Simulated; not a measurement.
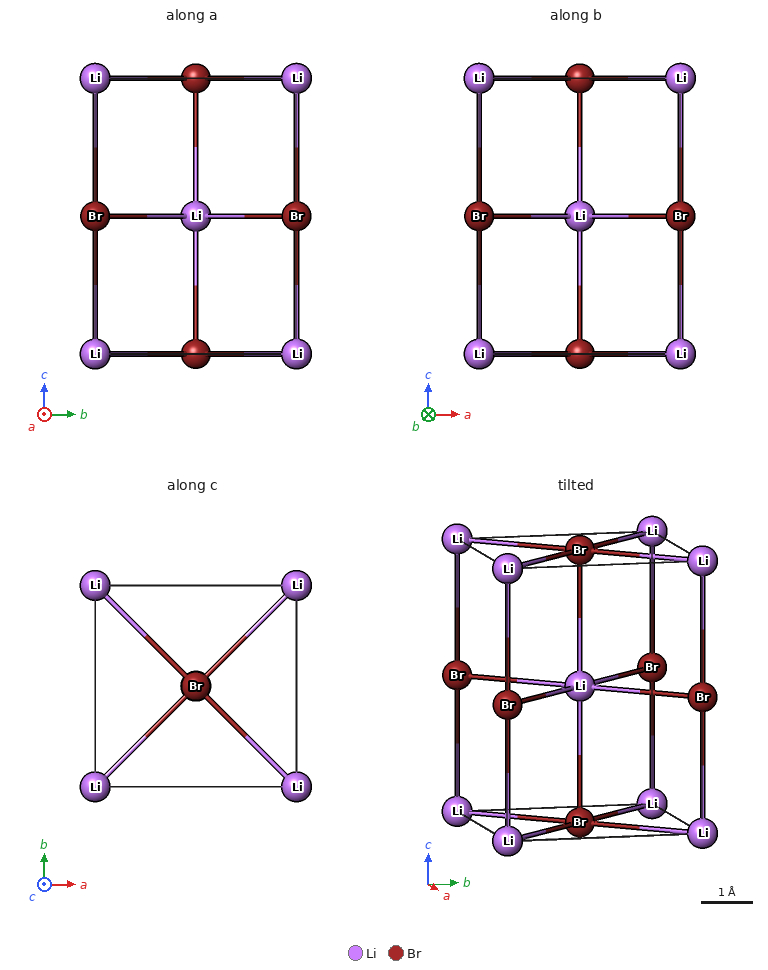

A ball-and-stick picture of a crystal structure, seen along the a axis, along the b axis, along the c axis and slightly off an axis. The edges of the conventional unit cell are marked.

Lattice parameters: a = 4.0026 Å, b = 4.0026 Å, c = 5.4791 Å, α = 90.000°, β = 90.000°, γ = 90.000°.

**Record the structure as a CIF in P1 with every atom of the cell.**

```cif
data_structure
_symmetry_space_group_name_H-M 'P 1'
_symmetry_Int_Tables_number 1
_cell_length_a 4.0026
_cell_length_b 4.0026
_cell_length_c 5.4791
_cell_angle_alpha 90.000
_cell_angle_beta 90.000
_cell_angle_gamma 90.000
_cell_volume 87.78
loop_
_atom_site_label
_atom_site_type_symbol
_atom_site_fract_x
_atom_site_fract_y
_atom_site_fract_z
_atom_site_occupancy
Li1 Li 0.0000 0.0000 0.0000 1
Br1 Br 0.0000 0.0000 0.5000 1
Li2 Li 0.5000 0.5000 0.5000 1
Br2 Br 0.5000 0.5000 0.0000 1
```

The structure comes from a structure type filled with these elements by a generator (whether the compound takes this form wasn't checked). The cell was then strained or its atoms displaced on purpose. An electronic-structure calculation with the program was run on it.

Timing: the HSE06 single point behind this (2 atoms in its input) took 45 s of wall time on 4 threads (processor not recorded). The program was a development build.
